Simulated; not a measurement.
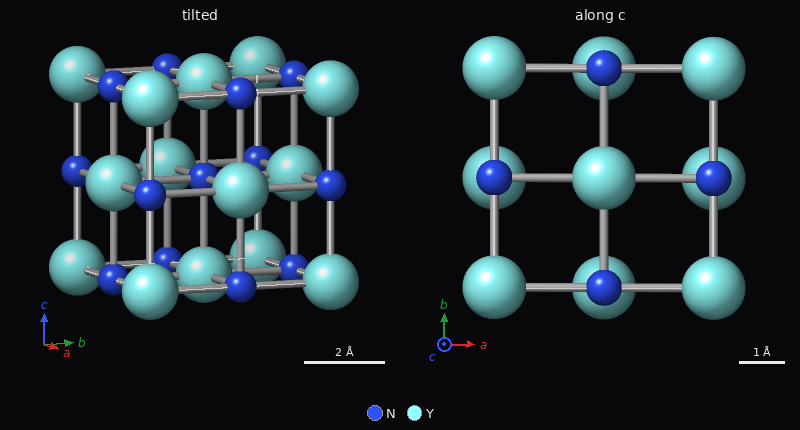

Shown here is a ball-and-stick view of the crystal, taken slightly off an axis and along the c axis. The parallelepiped is the drawn cell (a repeat of the simulation cell).

YN, a = 4.896 Å, b = 4.896 Å, c = 4.896 Å, α = 90.00°, β = 90.00°, γ = 90.19°. Strictly the space group is Immm (No. 71, within 0.01 Å). It is a distorted form of a face-centred cubic structure, space group Fm-3m (No. 225) within 0.25 Å: rock salt (NaCl type). The model was built from a structure type filled with these elements by a generator (whether the compound takes this form wasn't checked). The cell was then strained or its atoms displaced on purpose. The program was used for an electronic-structure calculation on it.

This one geometry was computed with an electronic-structure code (DFT, plane waves, PAW) at three levels of theory: r2SCAN, PBE and HSE06. It was relaxed with r2SCAN and then strained.

Question: Which level gives the highest pressure at this volume, and what does that say about its equilibrium volume?

Answer: Highest: PBE (1.0 GPa), which points to the largest equilibrium volume. Lowest, with the smallest volume: HSE06 (-1.4 GPa). Levels within 0.5 GPa of each other can't be told apart.

Question: How does the band gap change with the level of theory?

Answer: PBE: a gap of 0.19 eV, indirect; r2SCAN: a gap of 0.57 eV, indirect; HSE06: a gap of 1.09 eV, indirect.

Question: Collect the results in a table.

Answer:
| level | cutoff (eV) | k-mesh of the run's cell | gap (eV) | pressure (GPa) |
| --- | --- | --- | --- | --- |
| r2SCAN | 500 | 10×10×10 | 0.57 | 0.0 |
| PBE | 420 | 10×10×10 | 0.19 | 1.0 |
| HSE06 | 420 | 6×6×6 | 1.09 | -1.4 |

Gaps are taken on the k-mesh, the band path or extra points of each run.

Wall time of the runs with 2 atoms in the input: PBE single point, 4.8 s; r2SCAN single point, 8.1 s; HSE06 single point, 88 s. They ran on 4 threads (processor not recorded). Launch command: `dft run input.yaml --threads 4 --pin off --max-ram 3686MiB --backend cpu --events-out ev --progress --plain --runs-dir out`. This isn't a like-for-like benchmark. The program was a development build.
